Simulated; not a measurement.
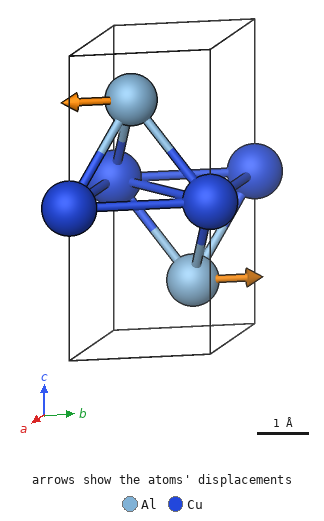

One vibrational mode of a crystal of Al$_{2}$Cu (a generated structure) at the zone centre. Displacements are drawn as orange arrows; their common scale and sign are arbitrary. The picture is a ball-and-stick view of the cell of the calculation, seen slightly off an axis.

These are results of DFT PBE, scalar-relativistic, plane waves, PAW, not measurements.

Input file:
```yaml
crystal:
  lattice:
    - [2.8680675686, 0.0, 0.0]
    - [-1.4340337843, 2.4838193742, 0.0]
    - [0.0, 0.0, 6.2244502058]
  atoms:
    - { symbol: Al, position: [0.3333333333, 0.6666666667, 0.1835044768] }
    - { symbol: Al, position: [0.6666666667, 0.3333333333, 0.8164955232] }
    - { symbol: Cu, position: [0.0, 0.0, 0.5] }
basis:
  ecutwfc: 420
kpoints:
  mp_grid: { grid: [18, 18, 8] }
hamiltonian:
  xc: pbe
scf:
  occupations: { method: fermi_dirac, width: 0.15 }
output:
  eigenvalues: true
phonons:
  method: dfpt
  eigenvectors: true
  qmesh: [3, 3, 1]
  temperatures: { t_max: 1000, t_step: 100 }
  qpath:
    path:
      - [[0.0, 0.0, 0.0], [0.5, 0.0, 0.0], [0.33333333, 0.33333333, 0.0], [0.0, 0.0, 0.0], [0.0, 0.0, 0.5], [0.5, 0.0, 0.5], [0.33333333, 0.33333333, 0.5], [0.0, 0.0, 0.5]]
      - [[0.5, 0.0, 0.5], [0.5, 0.0, 0.0]]
      - [[0.33333333, 0.33333333, 0.5], [0.33333333, 0.33333333, 0.0]]
    npoints: 8
```

Launched with:
```bash
dft run input.yaml --threads 1 --pin off --max-ram 3072MiB --backend cpu --events-out ev --progress --plain --runs-dir out
```

The frequencies depend somewhat on the k-mesh and the smearing.

**Give the symmetry, activity and frequency of this mode.**

This is the E_g mode (doubly degenerate; one member of the set is drawn) at 4.68 THz, optical level 2 of 4, counted from below, Raman-active by symmetry. The Cu atoms stay at rest; atoms of one kind move against one another, with no net shift of their sublattice.

The PBE phonon run behind this took 31 min on one thread of Arm Neoverse V1, with a peak memory of 2.1 GiB. The host was shared, so the time is rough. The program was a development build.
